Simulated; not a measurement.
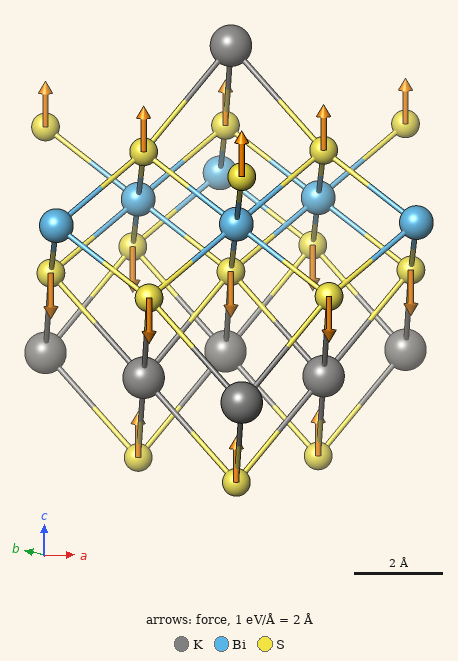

Starting geometry of crystalline KBiS2 (built on the NaFeO2 type) with the computed forces as orange arrows. Style: ball-and-stick. Shown: the atoms within 5.8 Å of the atom that moves most (axes of the conventional cell (3 times the calculation's cell)), from a free direction. Lengths and directions refer to the drawn axes.

All numbers below come from an electronic-structure code, DFT PBEsol, scalar-relativistic, plane waves, PAW. Settings: plane-wave cutoff 420 eV; k-point mesh 10 × 10 × 10; occupations gaussian; smearing width 0.05 eV; no spin polarisation; cell and atoms relaxed; force threshold 0.01 eV/Å; at most 60 steps.

**What follows when this structure is relaxed?**

It isn't relaxed: the largest force vector, on S atoms, is 0.54 eV/Å. The atoms end up moving mostly along the starting forces (cosine between the two patterns 1.00). The largest moves relative to the cell, 0.100 Å, are those of S atoms. Bi and K stay in place. Cell: a = b 4.118 → 4.089 Å (−0.7 %), c 22.426 → 22.015 Å (−1.8 %). Volume −3.2 %. Near-neighbour distances that change, for instance: K–S 3.269 → 3.161 Å, Bi–S 2.808 → 2.833 Å. Bond angles that change, for instance: K–S–Bi 168.8° → 171.9°, S–K–S 78.1° → 80.6°, S–K–S 101.9° → 99.4°. The space group stays R-3m (No. 166). Over 4 accepted moves (5 points after the start) the energy falls by 13.9 meV per atom. Largest force component: 0.54 eV/Å at the start, 0.001 eV/Å at the end. The pressure goes from 0.03 to 0.00 GPa. At 1 point the geometry stayed and the basis and grid were re-selected for the new cell (energy shift of 0.1 meV per atom at most each time). Cost: 47 s on 4 threads of Arm Neoverse N1 (shared host), peak memory 0.66 GiB.
